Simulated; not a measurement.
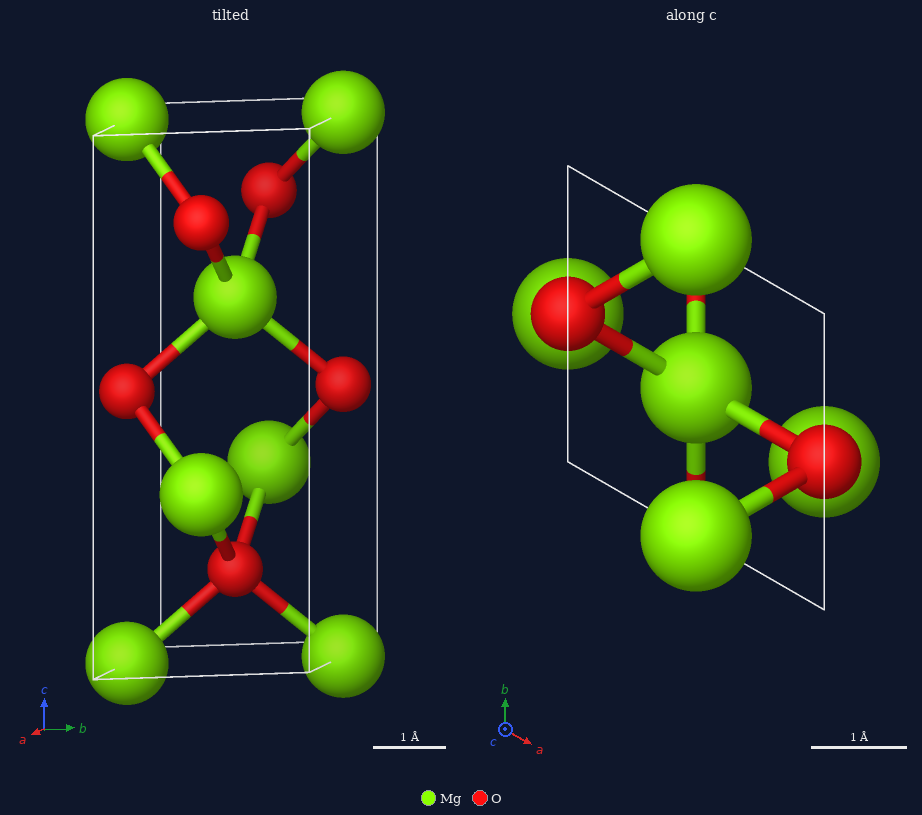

The structure above is drawn in ball-and-stick style and viewed slightly off an axis and along the c axis. The parallelepiped is the conventional unit cell. Cell: a = 3.12 Å, b = 3.12 Å, c = 7.75 Å, α = 90.00°, β = 90.00°, γ = 120.00°.

The structure comes from a structure type filled with these elements by a generator (whether the compound takes this form wasn't checked). Earlier steps of the study may have refined or changed the cell and positions. An electronic-structure calculation with the program was run on it.

Q: What structure is drawn here?

A: Formula: MgO. The structure has P6_422 (No. 181) symmetry and a primitive hexagonal lattice. In the cell are 3 Mg, 3 O, which makes 3 formula units. Each Mg atom is coordinated by four O at about 2.0 Å. The coordination shell of O holds four Mg at about 2.0 Å. The bonds build a three-dimensional framework.

Run with DFT PBE, scalar-relativistic, plane waves, PAW and these settings: E_cut = 420 eV, 12×12×4 k-mesh, Gaussian smearing of 0.02 eV, no spin polarisation.

Q: Metal or not?

A: An insulator at this level, with a gap of 3.02 eV, direct.

Q: What are the atomic charges by Bader's partition?

A: Mg +1.71 e; O -1.71 e.

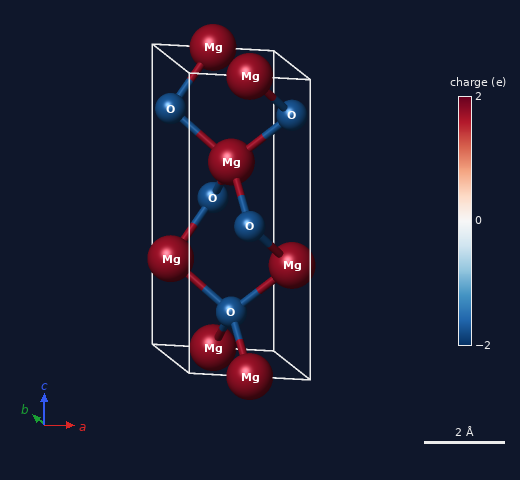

The atoms coloured by those charges. The run's cell of 6 atoms is drawn.

Q: Does the calculation find this structure at rest?

A: Yes. All forces vanish to within 0.01 eV/Å. The pressure is 0.0 GPa, close to zero.

The PBE single point behind this (6 atoms in its input) needed 83 s (wall time) on one thread of Arm Neoverse V2, with a peak memory of 0.44 GiB. The command was `dft run input.yaml --threads 1 --pin off --max-ram 2560MiB --backend cpu --events-out ev --progress --plain --runs-dir out`. The host was shared, and the program was a development build.
